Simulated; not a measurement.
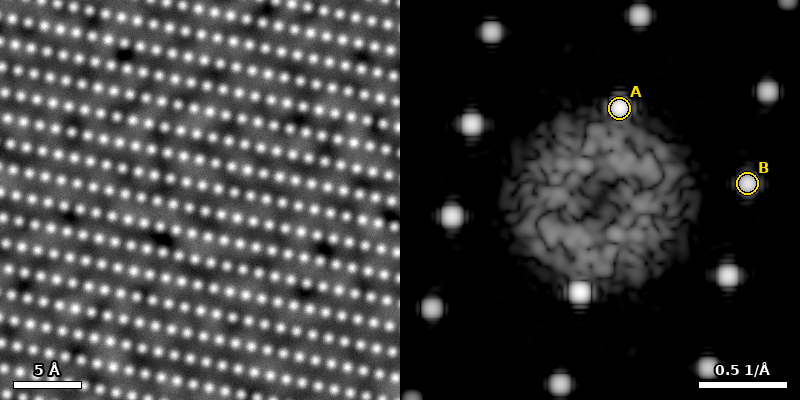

HAADF-like image of Pt (Pm-3m, No. 221) along [221]. Simulated incoherent Z contrast: every atom adds Z^1.7 spread by a probe of 0.56 Å full width; channelling and multiple scattering are left out. The probe carries 15 % of its weight in a tail 2.5 times as wide. The display is stretched by a gamma of 0.65; percentages refer to the linear signal. Shot noise and the speckle of an amorphous layer were added. Atomic positions: the geometry relaxed with DFT r2SCAN, scalar-relativistic, plane waves, PAW; the starting structure was generated, so it need not be a known form of this composition.

The right panel is the modulus of the image's Fourier transform on a logarithmic scale.

a = 2.603 Å, b = 2.603 Å, c = 2.603 Å, α = 90.00°, β = 90.00°, γ = 90.00°

**Index the marked spots and give their plane spacings (the zone axis points at the viewer; indices equivalent by symmetry, or all signs reversed, are as good).**

A: (-1 1 0), d = 1.84 Å; B: (0 1 -2), d = 1.16 Å. A and B enclose 72°, and every spot obeys the zone law hu + kv + lw = 0 for [221].

Run time: the r2SCAN cell relaxation behind this needed 46 s (wall time) on one thread (processor not recorded). The program was a development build.
